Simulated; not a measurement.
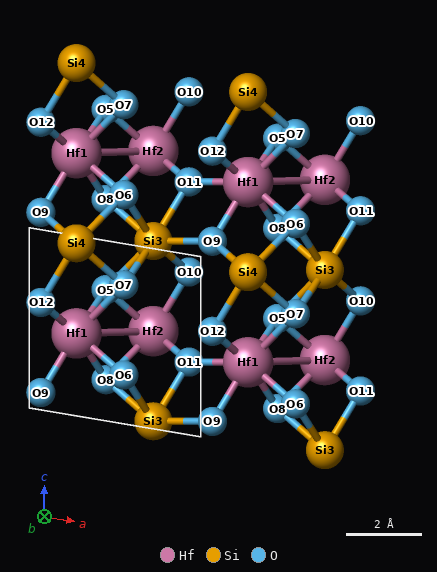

Starting structure of a crystal of HfSiO4 (built on the monoclinic host type). Style: ball-and-stick. Shown: the cell of the calculation, repeated 2 × 1 × 2 with one cell outlined, along the b axis.

These are results of DFT, PBE, plane waves, PAW, not measurements.

Input
```yaml
crystal:
  lattice:
    - [4.64959246, 0.0, 0.0]
    - [0.0, 4.70113389, 0.0]
    - [-0.79970333, 0.0, 4.74887755]
  atoms:
    - { symbol: Hf, position: [0.27613578, 0.45806468, 0.45790733] }
    - { symbol: Hf, position: [0.72386422, 0.95806468, 0.54209267] }
    - { symbol: Si, position: [0.72386422, 0.54193532, 0.04209267] }
    - { symbol: Si, position: [0.27613578, 0.04193532, 0.95790733] }
    - { symbol: O, position: [0.44799782, 0.74252595, 0.72857799] }
    - { symbol: O, position: [0.55200218, 0.24252595, 0.27142201] }
    - { symbol: O, position: [0.55200218, 0.25747405, 0.77142201] }
    - { symbol: O, position: [0.44799782, 0.75747405, 0.22857799] }
    - { symbol: O, position: [0.06836078, 0.33075888, 0.09625278] }
    - { symbol: O, position: [0.93163922, 0.83075888, 0.90374722] }
    - { symbol: O, position: [0.93163922, 0.66924112, 0.40374722] }
    - { symbol: O, position: [0.06836078, 0.16924112, 0.59625278] }
kpoints:
  mp_grid: { grid: [6, 6, 6] }
hamiltonian:
  xc: pbe
scf:
  occupations: { method: fermi_dirac, width: 0.02 }
relax:
  f_tol: 0.005
  cell: {}
```

### Predict the outcome.

After 18 accepted moves (21 points after the start) the energy has fallen by 669 meV per atom. Largest force component: 5.5 eV/Å at the start, 0.00088 eV/Å at the end. Pressure: 59.86 GPa at the start and 0.00 GPa at the end. At 3 points the geometry stayed and the basis and grid were re-selected for the new cell (energy shift of 20.1 meV per atom at most each time). The largest moves relative to the cell, 0.53 Å, are those of Si3 and Si4. Si4 goes along [−3 −3 −1]. Largest moves by element: Si 0.53 Å, O 0.44 Å, Hf 0.15 Å. Cell: a 4.650 → 5.075 Å (+9.1 %), b 4.701 → 4.815 Å (+2.4 %), c 4.816 → 5.040 Å (+4.7 %), β 99.6° → 97.7°. Volume +17.6 %. Among the contacts that change: Si3–O8 1.965 → 2.896 Å, Si3–O5 2.042 → 2.933 Å, Hf1–O9 1.941 → 2.249 Å, Hf1–O11 1.866 → 2.128 Å. Near contacts open: Si3–O5 (2.04 → 2.93 Å), Si3–O8 (1.96 → 2.90 Å), Si4–O6 (2.04 → 2.93 Å), Si4–O7 (1.96 → 2.90 Å). Bond angles that change, for instance: Hf2–O5–Si4 103.7° → 130.6°, Hf2–O8–Si4 108.4° → 134.9°, O8–Si4–O9 116.3° → 95.2°. The space group stays P2_1 (No. 4). The run took 60 s on 1 × NVIDIA H100 80GB HBM3 with 2 threads of AMD EPYC 7R13 Processor (Zen 3), with other jobs on the host, peak memory 1.3 GiB.

The structure at the end:

```
CELL_PARAMETERS angstrom
5.07353 0.00000 0.09930
0.00000 4.81487 0.00000
-0.77120 0.00000 4.98105
ATOMIC_POSITIONS crystal
Hf 0.28829 0.48192 0.47273
Hf 0.71171 0.98192 0.52727
Si 0.80033 0.46570 0.05973
Si 0.19967 0.96570 0.94027
O 0.40822 0.80893 0.72748
O 0.59178 0.30893 0.27252
O 0.61205 0.32387 0.78665
O 0.38795 0.82387 0.21335
O 0.07122 0.24886 0.12330
O 0.92878 0.74886 0.87670
O 0.91303 0.67071 0.34742
O 0.08697 0.17071 0.65258
```

The end point in the same view:

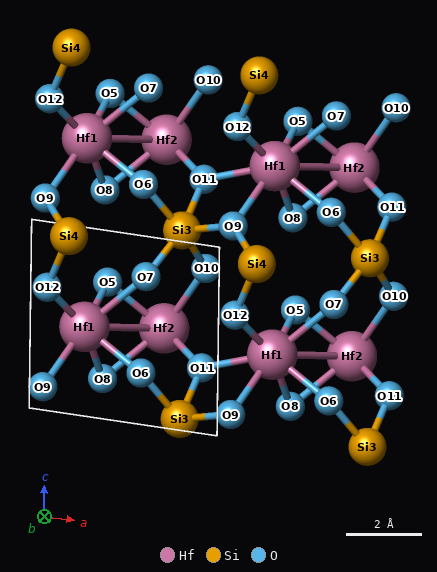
